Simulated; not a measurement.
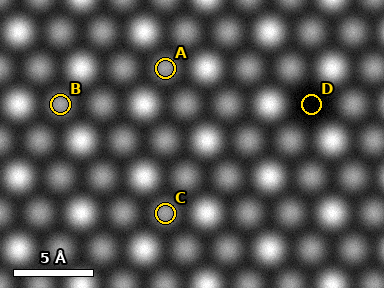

Dark-field STEM-like image of Ba (P6_3/mmc, No. 194) along [001]. Simulation: incoherent imaging, intensity Z^1.7 per atom, probe width 1.29 Å, thin sample. The probe carries 15 % of its weight in a tail 2.5 times as wide. The display is stretched by a gamma of 0.65; percentages refer to the linear signal. Shot noise was added.

The sample is 1 repeat (15.1 Å) thick. One point defect was put into the perfect crystal, without relaxing the atoms around it. Brightness is counted from the darkest point of the image. Host structure: the input geometry of an electronic-structure calculation (not necessarily at equilibrium); the starting structure was generated, so it need not be a known form of this composition.

Q: Which ringed column holds the defect, and does it scatter more or less than its equals?

D; it scatters less. The column holds 1 atom (Ba) through the sample, and one Ba atom is missing, so its peak vanishes.

Cost: the run behind this (4 atoms in its input) took 5.8 s of wall time on 2 threads of Arm Neoverse V2. The host was shared, and the program was a development build.
